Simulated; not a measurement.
Input of the run:

```
crystal:
  lattice:
    - [5.10630357, 2.55315179, 2.55315179]
    - [2.55315179, 5.10630357, 2.55315179]
    - [2.55315179, 2.55315179, 5.10630357]
  atoms:
    - { symbol: Fe, position: [0.0, 0.0, 0.0], spin: 5.0 }
    - { symbol: Fe, position: [0.5, 0.5, 0.5], spin: -5.0 }
    - { symbol: P, position: [0.25, 0.25, 0.25] }
    - { symbol: P, position: [0.75, 0.75, 0.75] }
kpoints:
  mp_grid: { grid: [6, 6, 6], shift: [0, 0, 0] }
  band_path:
    path:
      - [0.0, 0.0, 0.0]
      - [0.5, 1.0, 0.5]
      - [0.875, 1.25, 0.875]
      - [1.125, 1.125, 0.75]
      - [0.0, 0.0, 0.0]
      - [1.0, 1.0, 1.0]
      - [1.0, 1.25, 0.75]
      - [0.5, 1.0, 0.5]
    npoints: 8
magnetization:
  spin_polarized: true
scf:
  occupations: { method: fermi_dirac, width: 0.0384 }
  lower_state_search: "off"
  max_iter: 200
hamiltonian:
  pseudopotentials: { kind: paw }
  xc: r2scan
basis:
  ecutwfc: 500
  fft_grid_basis: typed
output:
  forces: true
  stress: true
  eigenvalues: true
  bader: true
  populations: true
  elf: true
  write_potential: true
  volumetric_format: npy
  dos:
    e_range: [-12, 8]
    de: 0.05
    projected: { site_lists: { Fe: [Fe], P: [P] } }
checkpoint:
  read: saved_state
```

Predict the main features of the density of states.

It is a metal. The density of states at the Fermi level isn't well fixed here: it changes fast, and within 0.3 eV it runs from 1 to 4.5 per eV and cell. Over the range shown, the centre of the Fe 3d weight lies 2.1 eV below the Fermi level, and about 65 % of the shell is filled. The tallest peak in the window is at −4.4 eV; by projected weight it is Fe 3d (90 %).

The structure was built from a prototype or by substitution, so it need not be a known phase. The cell is at −10 GPa in this functional.

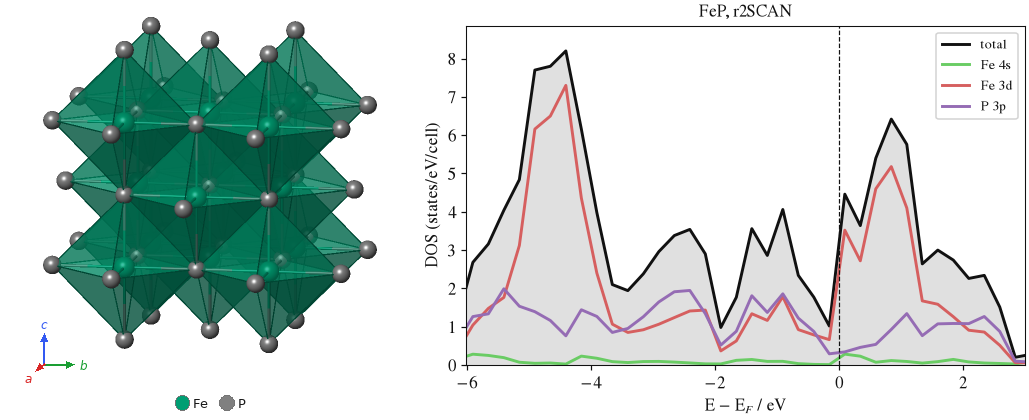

Density of states, beside the structure. Energies are counted from the Fermi level. The partial curves are projected on Löwdin-orthogonalised atomic shells.

Source: calculation with the program.

Time and hardware: the run behind this (4 atoms in its input) needed 79 s on one thread (processor not recorded). The program was a development build.
